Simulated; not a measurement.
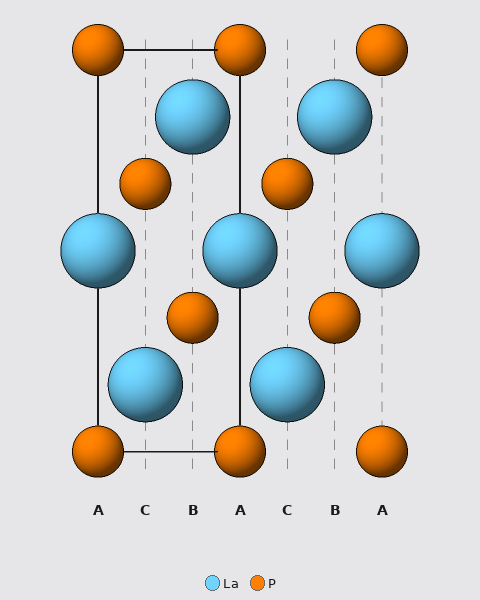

The picture looks along a close-packed row of the hexagonal mesh; [111] points upwards. The dashed lines mark the three columns A (0, 0), B (1/3, 2/3) and C (2/3, 1/3). The box is the hexagonal cell of the face-centred cubic lattice. The sequence starts with the first layer at or above the cell's origin.

The compound is LaP, taken as the input geometry of an electronic-structure calculation (not necessarily at equilibrium).

Q: Give the sequence of layers in one repeat, with element and column.

A: P(A) – La(C) – P(B) – La(A) – P(C) – La(B) (six layers in 10.36 Å).

Q: How are the P layers alone stacked?

A: P layers alone: ABC, the cubic close-packed type.

Q: Which positions between or in the P layers do the other atoms fill?

A: La: three octahedral sites, counted in one hexagonal cell.

Run time: the PBEsol single point behind this (2 atoms in its input) took 3.3 s of wall time on 4 threads (processor not recorded). The program was a development build.
